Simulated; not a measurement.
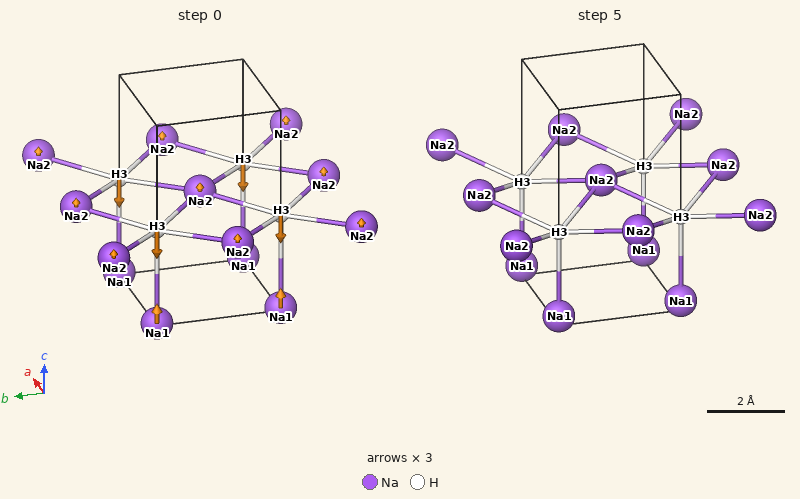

The structure of solid Na₂H (a generated structure, set up in P4mm) (coarse preliminary run) before (left) and after (right) a relaxation, at one scale. The orange arrows give the displacements (the part carried along by the change of the cell is left out), magnified 3 times.

A ball-and-stick model of the cell of the calculation, seen from a free direction.

All numbers below come from DFT PBE, scalar-relativistic, plane waves, PAW. Set-up: plane-wave cutoff 420 eV; k-point mesh 6 × 6 × 4; occupations gaussian; smearing width 0.1 eV; no spin polarisation; cell and atoms relaxed; force threshold 0.04 eV/Å; at most 70 steps.

**Summarise the run.**

Over 3 accepted moves (5 points after the start) the energy falls by 12.3 meV per atom. Largest force component: 0.042 eV/Å at the start, 0.012 eV/Å at the end. The pressure goes from 0.24 to 0.00 GPa. The line search rejected the trial step at point 3 of the run, counted from 0. At 1 point the geometry stayed and the basis and grid were re-selected for the new cell (energy shift of 0.4 meV per atom at most each time). H3 moves most relative to the cell: 0.28 Å along −c. Largest moves by element: H 0.28 Å, Na 0.19 Å. The drawn cell changes as follows: a = b 3.366 → 3.314 Å (−1.6 %), c 5.709 → 6.169 Å (+8.1 %); the volume changes by +4.7 %. Among the contacts that change: Na1–H3 2.650 → 2.399 Å, Na1–Na1 3.366 → 3.314 Å, Na2–H3 2.387 → 2.406 Å. Bond angles that change, for instance: H3–Na2–H3 171.7° → 153.7°, Na2–H3–Na2 171.7° → 153.7°, Na2–H3–Na2 89.7° → 87.0°. The space group stays P4mm (No. 99).

Time and hardware: the PBE cell relaxation behind this (3 atoms in its input) took 13 s (wall time) on one thread of Intel Xeon Platinum 8259CL (Skylake/Cascade Lake), with a peak memory of 0.39 GiB. The command was `dft run input.yaml --threads 1 --pin off --max-ram 2048MiB --backend cpu --events-out ev --progress --plain --runs-dir out`. The host was shared with other jobs. The program was a development build.
